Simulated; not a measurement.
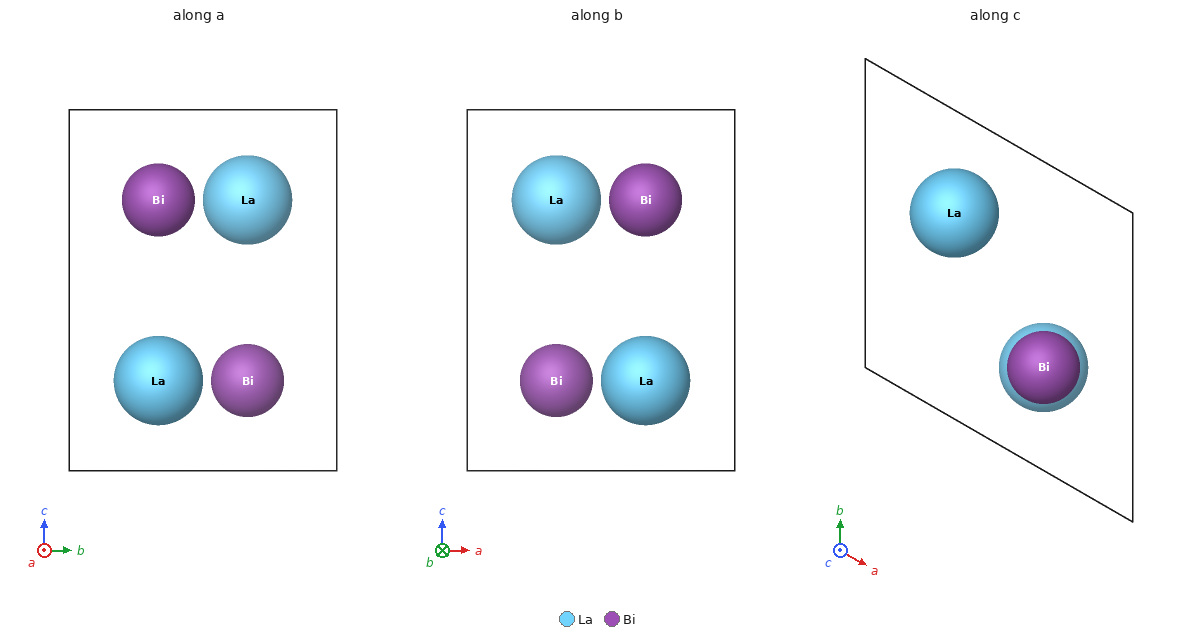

View along the a axis, along the b axis and along the c axis, drawn as a spheres-only model. The frame is the conventional unit cell; atoms at its boundary are shown with their periodic copies.

Lattice parameters: a = 5.7029 Å, b = 5.7029 Å, c = 6.6678 Å, α = 90.000°, β = 90.000°, γ = 120.000°.

Q: Write the structure as a CIF in P1 with every atom of the cell.

A:
```cif
data_structure
_symmetry_space_group_name_H-M 'P 1'
_symmetry_Int_Tables_number 1
_cell_length_a 5.7029
_cell_length_b 5.7029
_cell_length_c 6.6678
_cell_angle_alpha 90.000
_cell_angle_beta 90.000
_cell_angle_gamma 120.000
_cell_volume 187.80
loop_
_atom_site_label
_atom_site_type_symbol
_atom_site_fract_x
_atom_site_fract_y
_atom_site_fract_z
_atom_site_occupancy
La1 La 0.3333 0.6667 0.7500 1
La2 La 0.6667 0.3333 0.2500 1
Bi1 Bi 0.3333 0.6667 0.2500 1
Bi2 Bi 0.6667 0.3333 0.7500 1
```

The model was built from a structure type filled with these elements by a generator (whether the compound takes this form wasn't checked). The cell was then strained or its atoms displaced on purpose. The program was used for an electronic-structure calculation on it.

The r2SCAN single point behind this (4 atoms in its input) took 9.7 s of wall time on 4 threads of Arm Neoverse V1. Command: `dft run input.yaml --threads 4 --pin off --max-ram 3686MiB --backend cpu --events-out ev --progress --plain --runs-dir out`. The host was shared, and the program was a development build.
